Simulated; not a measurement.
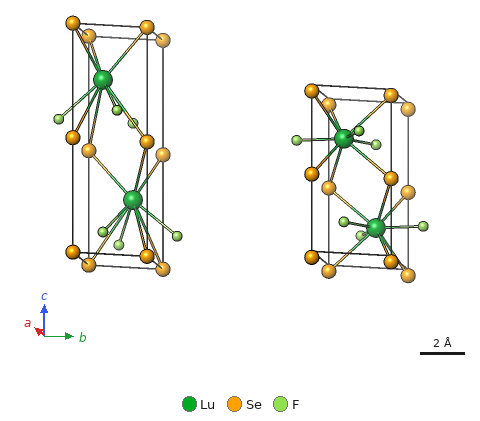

Two geometries of solid LuSeF (built on the NaSnP-186 type type), drawn at one scale. One is the start of a relaxation, the other its converged end. The picture is a ball-and-stick view of the cell of the calculation, seen from a free direction.

All numbers below come from DFT, PBEsol, plane waves, PAW. (plane-wave cutoff 420 eV; k-point mesh 6 × 6 × 2; occupations fermi dirac; smearing width 0.03 eV; no spin polarisation; cell and atoms relaxed; force threshold 0.01 eV/Å; at most 120 steps)

Question: Which of the two is the end point?

Answer: The right one is the relaxed one. Over 12 accepted moves (14 points after the start) the energy falls by 1791 meV per atom. Largest force component: 4.7 eV/Å at the start, 0.00031 eV/Å at the end. Pressure: −4.70 GPa at the start and 0.03 GPa at the end. The SCF was repeated twice at an unchanged geometry on a basis and grid sized afresh for the cell, which shifted the energy by 3.5 meV per atom at most. The largest moves relative to the cell, 0.79 Å, are those of F atoms. Largest moves by element: F 0.79 Å, Lu 0.50 Å, Se 0.29 Å. The volume changes by −16.9 %, with a = b 3.628 → 3.879 Å (+6.9 %), c 10.786 → 7.839 Å (−27.3 %). Near-neighbour distances that change, for instance: Lu–Se 3.653 → 2.976 Å, F–Se 2.422 → 2.976 Å, F–Lu 2.747 → 2.240 Å, Lu–Se 3.186 → 2.976 Å. Bond angles that change, for instance: Lu–F–Lu 82.7° → 120.0°, Lu–Se–Lu 59.6° → 81.3°, Lu–Se–Lu 115.4° → 98.7°. The space group (tolerance 0.01 Å) goes from P6_3mc (No. 186) to P6_3/mmc (No. 194). The run took 3.2 min on 2 threads of Intel(R) Xeon(R) Processor @ 2.50GHz (Skylake/Cascade Lake), with other jobs on the host, peak memory 0.47 GiB.
